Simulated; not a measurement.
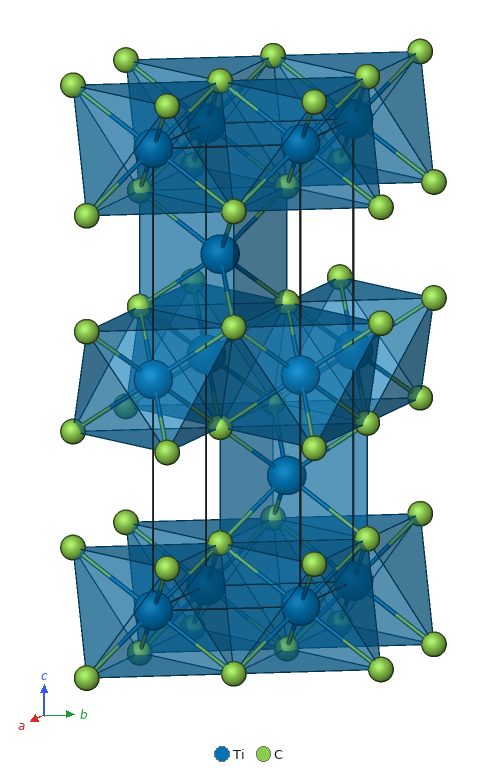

A polyhedral rendering, viewed slightly off an axis. The outline marks the conventional unit cell. Some atoms of the next cells are drawn as well. Cell: a = 3.10 Å, b = 3.10 Å, c = 9.78 Å, α = 90.00°, β = 90.00°, γ = 120.00°.

The structure comes from a structure type filled with these elements by a generator (whether the compound takes this form wasn't checked). Earlier steps of the study may have refined or changed the cell and positions. A calculation with the program used it as input.

### Characterise what is shown.

The material is TiC. The lattice is primitive hexagonal and the space group P6_3/mmc (No. 194). It has 8 atoms to the cell (4 Ti, 4 C). Around each Ti lie six C at about 2.2 Å. The neighbours of C are six Ti in an octahedral arrangement at about 2.2 Å. Some metal-metal contacts may not be counted. The bonds build a three-dimensional framework.

Theory: DFT PBE, scalar-relativistic, plane waves, PAW. Numerical settings: plane-wave cutoff 420 eV, a 12×12×4 sampling of the Brillouin zone, Gaussian smearing of 0.1 eV, no spin polarisation.

### What does the calculation say: metal or gapped?

No gap: in this calculation bands cross the Fermi level.

### Predict the Bader charges.

Ti +1.64 to +1.68 e; C -1.66 e.

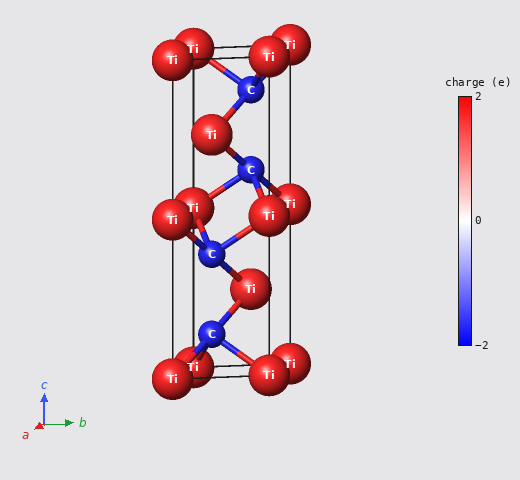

The atoms coloured by those charges. The run's cell of 8 atoms is drawn.

### Does this geometry sit at a stationary point of the energy?

Yes. All forces vanish to within 0.01 eV/Å. The pressure is 0.0 GPa, close to zero.

Timing: the PBE single point behind this (8 atoms in its input) took 2.2 min on one thread of Intel Xeon Platinum 8259CL (Skylake/Cascade Lake), with a peak memory of 0.64 GiB. The command was `dft run input.yaml --threads 1 --pin off --max-ram 2048MiB --backend cpu --events-out ev --progress --plain --runs-dir out`. The host was shared with other jobs. The program was a development build.
